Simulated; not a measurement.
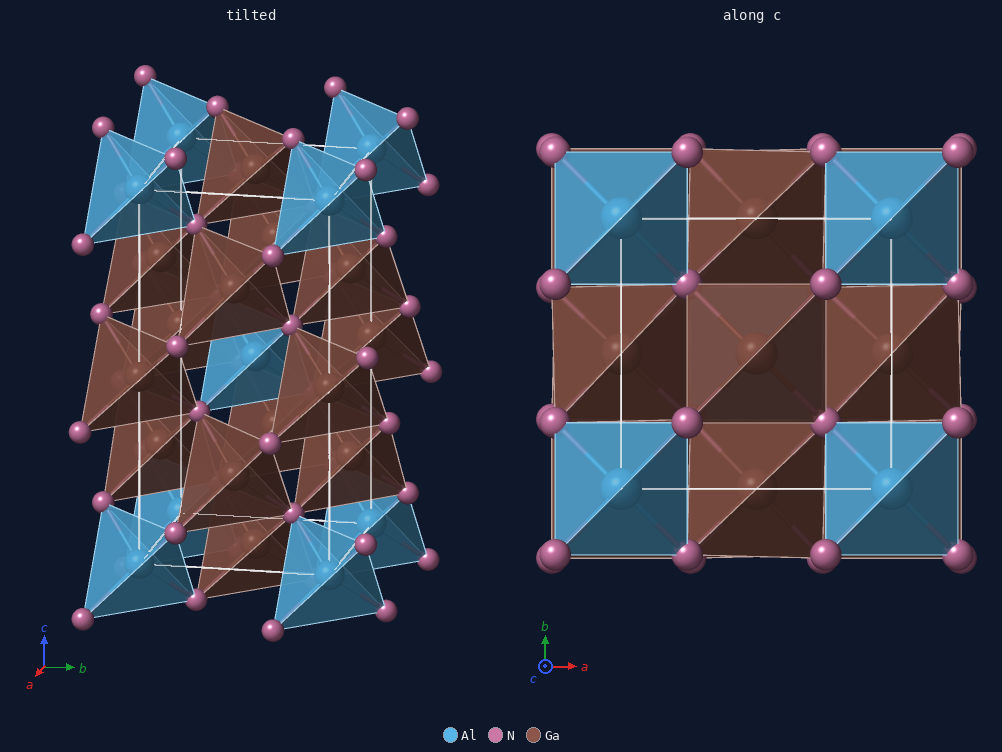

This polyhedral model is shown slightly off an axis and along the c axis. The parallelepiped is the conventional unit cell. A few atoms beyond the faces are included.

AlGa3N4, space group I-42m (No. 121), a = 4.47 Å, b = 4.47 Å, c = 8.93 Å, α = 90.00°, β = 90.00°, γ = 90.00°.

All computed values are from the program, difference of finished runs, DFT, PBE0, plane waves, PAW. Settings: plane-wave cutoff 420 eV.

Classify it as metallic or gapped, with the value.

Answer. An insulator at this level, with a gap of 4.32 eV.

The cell started as a structure type filled with these elements by a generator (whether the compound takes this form wasn't checked). Earlier steps of the study, as a rule a relaxation of our own, may have changed the cell and positions, so they can lie some per cent off the listed ones. The program was used for an electronic-structure calculation on it.
